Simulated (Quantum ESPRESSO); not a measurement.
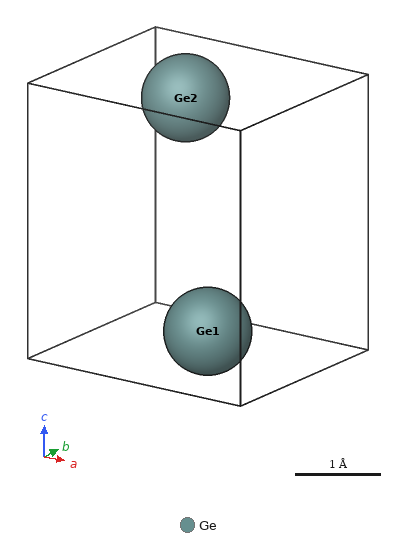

Figure 1. The structure as given in the input (ball-and-stick view of the cell of the calculation, seen slightly off an axis; atoms are numbered from 1 in the order of the input). Near neighbours in the crystal (not all of them lie inside the picture): Ge has 3 Ge at 2.47 to 2.59 Å.

**Ge: single-point calculation**

System: Ge (2 atoms in the cell).
Method: Kohn-Sham DFT of a periodic cell, PBE, SSSP 1.3 efficiency PBE, no spin polarisation (Quantum ESPRESSO 7.5).

The structure was built on a prototype by a generator; it need not be a known phase.

The program's output:
```
This program is part of the open-source Quantum ESPRESSO suite
     for quantum simulation of materials; please cite
         "P. Giannozzi et al., J. Phys.:Condens. Matter 21 395502 (2009);
         "P. Giannozzi et al., J. Phys.:Condens. Matter 29 465901 (2017);
         "P. Giannozzi et al., J. Chem. Phys. 152 154105 (2020);
          URL
     in publications or presentations arising from this work. More details at

     G-vector sticks info
     --------------------
     sticks:   dense  smooth     PW     G-vecs:    dense   smooth      PW
     Sum        1813     913    295                50681    18005    3203

     Using Slab Decomposition

     bravais-lattice index     =            0
     lattice parameter (alat)  =       7.7298  a.u.
     unit-cell volume          =     325.2812 (a.u.)^3
     number of atoms/cell      =            2
     number of atomic types    =            1
     number of electrons       =        28.00
     number of Kohn-Sham states=           21
     kinetic-energy cutoff     =      55.0000  Ry
     charge density cutoff     =     440.0000  Ry
     scf convergence threshold =      4.0E-10
     mixing beta               =       0.5000
     number of iterations used =            8  plain     mixing
     Exchange-correlation=  SLA  PW   PBX  PBC
                           (   1   4   3   4   0   0   0)

     celldm(1)=   7.729755  celldm(2)=   0.000000  celldm(3)=   0.000000
     celldm(4)=   0.000000  celldm(5)=   0.000000  celldm(6)=   0.000000

     crystal axes: (cart. coord. in units of alat)
               a(1) = (   1.000000   0.000000   0.000000 )
               a(2) = (  -0.499999   0.866026   0.000000 )
               a(3) = (   0.000000   0.000000   0.813263 )

     reciprocal axes: (cart. coord. in units 2 pi/alat)
               b(1) = (  1.000000  0.577349 -0.000000 )
               b(2) = (  0.000000  1.154700  0.000000 )
               b(3) = (  0.000000 -0.000000  1.229614 )

     PseudoPot. # 1 for Ge read from file:
     ge_pbe_v1.4.uspp.F.UPF
     Pseudo is Ultrasoft + core correction, Zval = 14.0
     Generated by new atomic code, or converted to UPF format
     Using radial grid of  873 points,  6 beta functions with:
                l(1) =   0
                l(2) =   0
                l(3) =   1
                l(4) =   1
                l(5) =   2
                l(6) =   2
     Q(r) pseudized with  8 coefficients,  rinner =    1.400   1.400   1.400
                                                       1.400   1.400

     atomic species   valence    mass     pseudopotential
     Ge               14.00    72.63000     Ge( 1.00)

     No symmetry found

   Cartesian axes

     site n.     atom                  positions (alat units)
         1        Ge     tau(   1) = (   0.4882399   0.2816134   0.1182745  )
         2        Ge     tau(   2) = (  -0.0042112   0.5870649   0.7046226  )

     number of k points=   260  Fermi-Dirac smearing, width (Ry)=  0.0037

     Number of k-points >= 100: set verbosity='high' to print them.

     Dense  grid:    50681 G-vectors     FFT dimensions: (  54,  54,  45)

     Smooth grid:    18005 G-vectors     FFT dimensions: (  40,  40,  30)

     Check: negative core charge=   -0.000002

     Initial potential from superposition of free atoms

     starting charge      27.9983, renormalised to      28.0000
     Starting wfcs are   18 randomized atomic wfcs +    3 random wfcs

     Self-consistent Calculation

     iteration #  1     ecut=    55.00 Ry     beta= 0.50
     Davidson diagonalization with overlap
     ethr =  1.00E-02,  avg # of iterations =  4.3

     Threshold (ethr) on eigenvalues was too large:
     Diagonalizing with lowered threshold

     Davidson diagonalization with overlap
     ethr =  6.38E-05,  avg # of iterations =  3.2

     total energy              =    -427.25525953 Ry
     estimated scf accuracy    <       0.01827546 Ry

     iteration #  2     ecut=    55.00 Ry     beta= 0.50
     Davidson diagonalization with overlap
     ethr =  6.53E-05,  avg # of iterations =  1.0

     total energy              =    -427.25558268 Ry
     estimated scf accuracy    <       0.00311631 Ry

     iteration #  3     ecut=    55.00 Ry     beta= 0.50
     Davidson diagonalization with overlap
     ethr =  1.11E-05,  avg # of iterations =  2.3

     total energy              =    -427.25568240 Ry
     estimated scf accuracy    <       0.00011832 Ry

     iteration #  4     ecut=    55.00 Ry     beta= 0.50
     Davidson diagonalization with overlap
     ethr =  4.23E-07,  avg # of iterations =  3.0

     total energy              =    -427.25569179 Ry
     estimated scf accuracy    <       0.00000160 Ry

     iteration #  5     ecut=    55.00 Ry     beta= 0.50
     Davidson diagonalization with overlap
     ethr =  5.70E-09,  avg # of iterations =  3.1

     total energy              =    -427.25569267 Ry
     estimated scf accuracy    <       0.00000029 Ry

     iteration #  6     ecut=    55.00 Ry     beta= 0.50
     Davidson diagonalization with overlap
     ethr =  1.03E-09,  avg # of iterations =  2.0

     total energy              =    -427.25569274 Ry
     estimated scf accuracy    <       0.00000002 Ry

     iteration #  7     ecut=    55.00 Ry     beta= 0.50
     Davidson diagonalization with overlap
     ethr =  7.01E-11,  avg # of iterations =  2.0

     total energy              =    -427.25569274 Ry
     estimated scf accuracy    <          8.6E-10 Ry

     iteration #  8     ecut=    55.00 Ry     beta= 0.50
     Davidson diagonalization with overlap
     ethr =  3.09E-12,  avg # of iterations =  2.1

     total energy              =    -427.25569274 Ry
     estimated scf accuracy    <          6.4E-10 Ry

     iteration #  9     ecut=    55.00 Ry     beta= 0.50
     Davidson diagonalization with overlap
     ethr =  2.27E-12,  avg # of iterations =  2.0

     End of self-consistent calculation

     Number of k-points >= 100: set verbosity='high' to print the bands.

     the Fermi energy is     7.4775 ev

!    total energy              =    -427.25569274 Ry
     estimated scf accuracy    <          7.5E-12 Ry
     smearing contrib. (-TS)   =      -0.00055541 Ry
     internal energy E=F+TS    =    -427.25513733 Ry

     The total energy is F=E-TS. E is the sum of the following terms:
     one-electron contribution =    -277.44515529 Ry
     hartree contribution      =     163.91876087 Ry
     xc contribution           =    -116.47530959 Ry
     ewald contribution        =    -197.25343333 Ry

     convergence has been achieved in   9 iterations

     Forces acting on atoms (cartesian axes, Ry/au):

     atom    1 type  1   force =     0.00747006    0.01924684    0.00152662
     atom    2 type  1   force =    -0.00747006   -0.01924684   -0.00152662

     Total force =     0.029277     Total SCF correction =     0.000006

     Computing stress (Cartesian axis) and pressure

          total   stress  (Ry/bohr**3)                   (kbar)     P=      -13.97
  -0.00009977  -0.00003816   0.00003701          -14.68       -5.61        5.44
  -0.00003816   0.00008403   0.00010620           -5.61       12.36       15.62
   0.00003701   0.00010620  -0.00026909            5.44       15.62      -39.58

=------------------------------------------------------------------------------=
   JOB DONE.
=------------------------------------------------------------------------------=
```

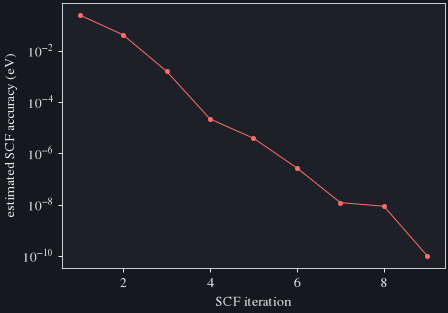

Figure 2. Convergence of the self-consistent field: estimated SCF accuracy against the iteration. The field takes 9 iterations in all.

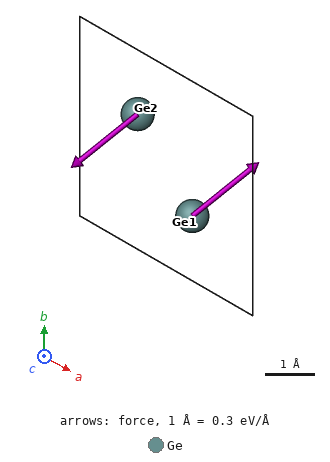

Figure 3. Forces on the atoms as pink arrows (ball-and-stick view of the cell of the calculation, along the c axis; atoms are numbered from 1 in the order of the input). The largest act on Ge1, Ge2 (0.53 eV/Å). The geometry is not a stationary point of this energy.

The run was set up as follows.

Input:
```
&CONTROL
  calculation = 'scf'
  prefix = 'pwscf'
  outdir = './tmp'
  pseudo_dir = './pseudo'
  tprnfor = .true.
  tstress = .true.
  disk_io = 'nowf'
/
&SYSTEM
  ibrav = 0
  nat = 2
  ntyp = 1
  ecutwfc = 55
  ecutrho = 440
  nbnd = 21
  occupations = 'smearing'
  smearing = 'fd'
  degauss = 0.00367493
/
&ELECTRONS
  conv_thr = 4d-10
  electron_maxstep = 120
  mixing_beta = 0.5
/
ATOMIC_SPECIES
Ge    72.6300 ge_pbe_v1.4.uspp.F.UPF
CELL_PARAMETERS angstrom
   4.0904100000    0.0000000000    0.0000000000
  -2.0452000000    3.5424000000    0.0000000000
   0.0000000000    0.0000000000    3.3265800000
ATOMIC_POSITIONS crystal
Ge     0.6508290000    0.3251790000    0.1454320000
Ge     0.3347300000    0.6778840000    0.8664140000
K_POINTS automatic
8 8 8 0 0 0
```

Launched with:
```bash
OMP_NUM_THREADS=1 pw.x -in pw.in > pw.out
```

Results in brief:

```json
{"quantity": "outcome", "value": "converged"}
{"quantity": "space group (tolerance 0.01 Å)", "value": "P-1 (2)"}
{"quantity": "electrons treated", "value": "28"}
{"quantity": "free energy", "value": "−5813.1098 eV"}
{"quantity": "Fermi energy", "value": "7.478 eV"}
{"quantity": "gap on the k-point mesh", "value": "none (metallic)"}
{"quantity": "pressure", "value": "−1.40 GPa"}
{"quantity": "largest force (length of the vector)", "value": "0.532 eV/Å"}
{"quantity": "hardware", "value": "1 thread of Arm Neoverse V1, 24 GiB of memory available, shared host"}
{"quantity": "wall time", "value": "3 min"}
{"quantity": "peak memory", "value": "0.38 GiB"}
```
